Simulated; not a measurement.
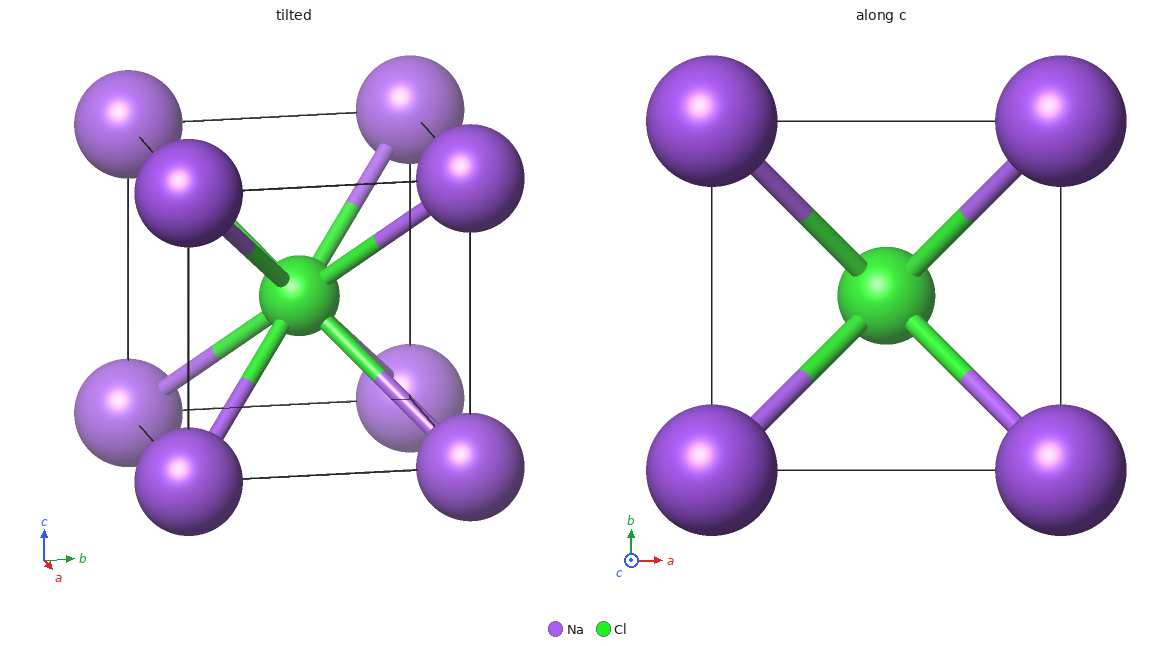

Ball-and-stick representation of a periodic structure, projected slightly off an axis and along the c axis. The edges of the conventional unit cell are marked.

NaCl, space group P4/mmm (No. 123), a = 3.460 Å, b = 3.460 Å, c = 3.573 Å, α = 90.00°, β = 90.00°, γ = 90.00°. Source of the structure: a structure type filled with these elements by a generator (whether the compound takes this form wasn't checked). The cell was then strained or its atoms displaced on purpose. An electronic-structure calculation with the program was run on it.

This one geometry was computed with an electronic-structure code (DFT, plane waves, PAW) at three levels of theory: PBE, r2SCAN and HSE06. It was relaxed with r2SCAN and then strained.

Q: How does the band gap change with the level of theory?

A: PBE: a gap of 3.91 eV, indirect; r2SCAN: a gap of 4.71 eV, indirect; HSE06: a gap of 5.22 eV, indirect.

Q: Collect the results in a table.

A:
| level | cutoff (eV) | k-mesh of the run's cell | gap (eV) | pressure (GPa) |
| --- | --- | --- | --- | --- |
| PBE | 420 | 8×8×8 | 3.91 | 0.2 |
| r2SCAN | 500 | 8×8×8 | 4.71 | -0.8 |
| HSE06 | 420 | 6×6×6 | 5.22 | -0.3 |

Gaps are taken on the k-mesh, the band path or extra points of each run.

Wall-clock times with 2 atoms in the input: PBE single point, 1.2 s; r2SCAN single point, 3.4 s; HSE06 single point, 31 s. They ran on 4 threads of Arm Neoverse N1. The times give a sense of scale, and aren't a controlled comparison. The hosts were shared with other jobs. The program was a development build.
